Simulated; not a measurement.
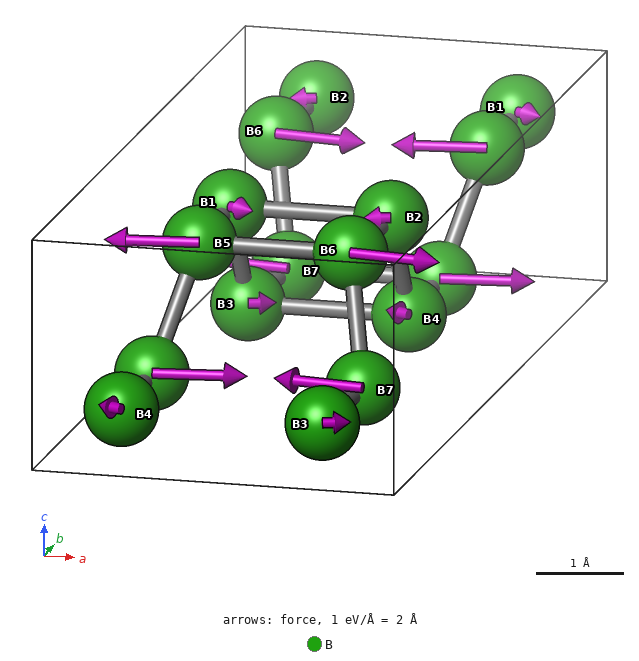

Starting geometry of a crystal of B (a generated structure, set up in Cmcm) (coarse preliminary run) with the computed forces as purple arrows. Style: ball-and-stick. Shown: the conventional cell (2 times the calculation's cell), slightly off an axis. Lengths and directions refer to the drawn axes.

Theory: DFT PBE, scalar-relativistic, plane waves, PAW.

Input file:
```yaml
crystal:
  lattice:
    - [2.16004702, -4.86298809, 0.0]
    - [2.16004702, 4.86298809, 0.0]
    - [0.0, 0.0, 2.75442791]
  atoms:
    - { symbol: B, position: [0.81999999, 0.7352, 0.75] }
    - { symbol: B, position: [0.2648, 0.18000001, 0.75] }
    - { symbol: B, position: [0.7352, 0.81999999, 0.25] }
    - { symbol: B, position: [0.18000001, 0.2648, 0.25] }
    - { symbol: B, position: [0.9997, 0.5829, 0.75] }
    - { symbol: B, position: [0.4171, 0.0003, 0.75] }
    - { symbol: B, position: [0.5829, 0.9997, 0.25] }
    - { symbol: B, position: [0.0003, 0.4171, 0.25] }
basis:
  ecutwfc: 420
kpoints:
  mp_grid: { grid: [4, 4, 6] }
hamiltonian:
  xc: pbe
scf:
  occupations: { method: gaussian, width: 0.1 }
  lower_state_search: "off"
output:
  forces: true
  stress: true
  eigenvalues: true
relax:
  adjacent_minimum: "off"
  f_tol: 0.04
  max_steps: 70
  cell: { stress_tol: 0.4 }
```

Launched with:
```bash
dft run input.yaml --threads 1 --pin off --max-ram 2560MiB --backend cpu --events-out ev --progress --plain --runs-dir out
```

Q: Is this structure relaxed? If not, where do the atoms go?

A: It isn't relaxed: the largest force vector, on B atoms, is 0.56 eV/Å. The final displacements follow the starting forces only in part (cosine between the two patterns 0.63). Over 7 accepted moves (9 points after the start) the energy falls by 263 meV per atom. The largest force component goes from 0.56 to 0.033 eV/Å. Pressure: 37.81 GPa at the start and −0.01 GPa at the end. At 2 points the geometry stayed and the basis and grid were re-selected for the new cell (energy shift of 4.0 meV per atom at most each time). The largest moves relative to the cell, 0.16 Å, are those of B5, B6, B7 and B8. B8 goes along +a. The drawn cell changes as follows: a 4.320 → 3.870 Å (−10.4 %), b 9.726 → 10.470 Å (+7.6 %), c 2.754 → 2.994 Å (+8.7 %); the volume changes by +4.8 %. Among the contacts that change: B5–B6 2.517 → 1.935 Å, B1–B2 2.399 → 1.935 Å, B1–B3 1.605 → 1.738 Å, B5–B6 (another image) 1.803 → 1.935 Å. New bonds form: B1–B2 (2.40 → 1.94 Å), B3–B4 (2.40 → 1.94 Å), B5–B6 (2.52 → 1.94 Å), B7–B8 (2.52 → 1.94 Å). Among the angles between lasting bonds that change: B5–B6–B7 102.6° → 90.0°, B7–B6–B7 114.6° → 118.9°, B2–B6–B5 92.1° → 90.0°. The space group (tolerance 0.01 Å) goes from Cmcm (No. 63) to Cmmm (No. 65). The run took 20 s on 1 thread of Arm Neoverse V2, on a shared host, peak memory 0.33 GiB.

Limits of the set-up: the k-point mesh is coarse for a cell with partly filled bands.
